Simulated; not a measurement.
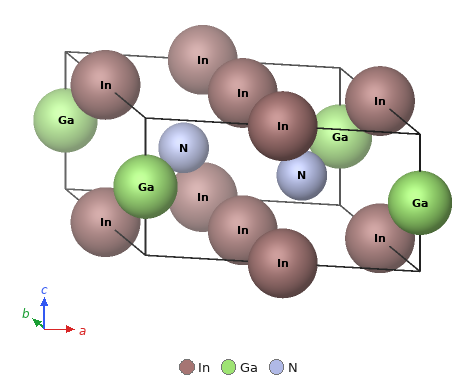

We look at a spheres-only model of the crystal slightly off an axis. The simulation cell is drawn as a box.

```
CELL_PARAMETERS angstrom
6.28132 0.00000 0.00000
-3.14066 5.43978 0.00000
0.00000 0.00000 3.14961
ATOMIC_POSITIONS crystal
In 0.00000 0.50000 0.00000
In 0.50000 0.00000 0.00000
In 0.50000 0.50000 0.00000
Ga 0.00000 0.00000 0.50000
N 0.33333 0.66667 0.50000
N 0.66667 0.33333 0.50000
```

Results below were computed with DFT PBE, scalar-relativistic, plane waves, PAW; the settings were a kinetic-energy cutoff of 420 eV, a 6×6×12 k-point grid, Gaussian smearing of 0.1 eV, no spin polarisation.

### How are the electrons shared out in a Bader analysis?

In +0.93 e; Ga -0.14 e; N -1.33 e.

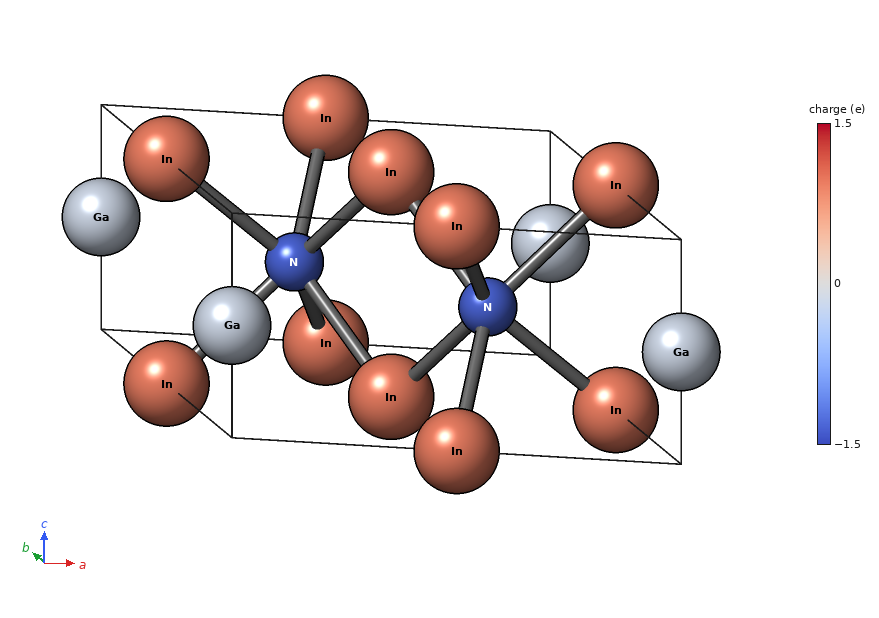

The atoms coloured by those charges.

It goes back to a structure type filled with these elements by a generator (whether the compound takes this form wasn't checked). Earlier steps of the study may have refined or changed the cell and positions. A calculation with the program used it as input.

The PBE single point behind this (6 atoms in its input) took 84 s of wall time on one thread of Arm Neoverse V1, with a peak memory of 0.61 GiB. Command: `dft run input.yaml --threads 1 --pin off --max-ram 2560MiB --backend cpu --events-out ev --progress --plain --runs-dir out`. The host was shared with other jobs. The program was a development build.
